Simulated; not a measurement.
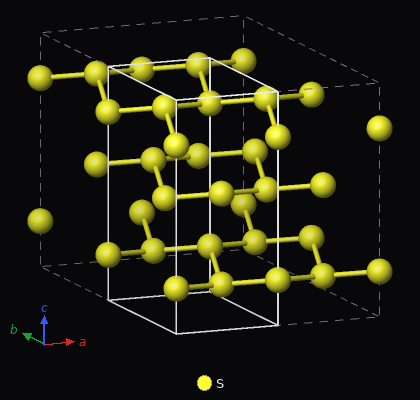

S, space group R-3m (No. 166), a = 3.921 Å, b = 3.921 Å, c = 9.819 Å, α = 90.00°, β = 90.00°, γ = 120.00°. Source: the geometry relaxed with the program, DFT r2SCAN, scalar-relativistic, plane waves, PAW; the starting structure was generated, so it need not be a known form of this composition. Forms under 0.4 % of the area are left out.

**What shape follows from the Bravais–Friedel–Donnay–Harker rule?**

The forms computed, by share of the surface:

```tsv
form	faces	d (Å)	share of area (%)
{101}	6	3.209	57.4
{012}	6	2.793	22.4
{003}	2	3.273	20.3
```

The crystal is roughly equant (blocky). Widths along a, b and c stand as 1.00 : 1.00 : 0.80.

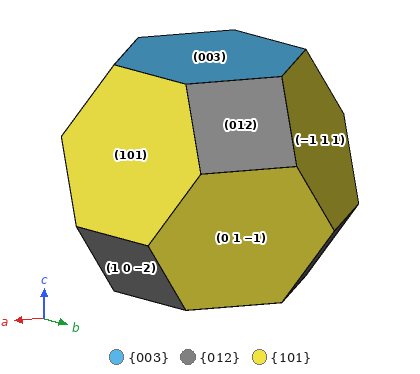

The computed shape, faces indexed. The rule is geometric and ignores bonding and growth conditions.

The r2SCAN cell relaxation behind this (2 atoms in its input) took 3 min of wall time on one thread (processor not recorded). The program was a development build.
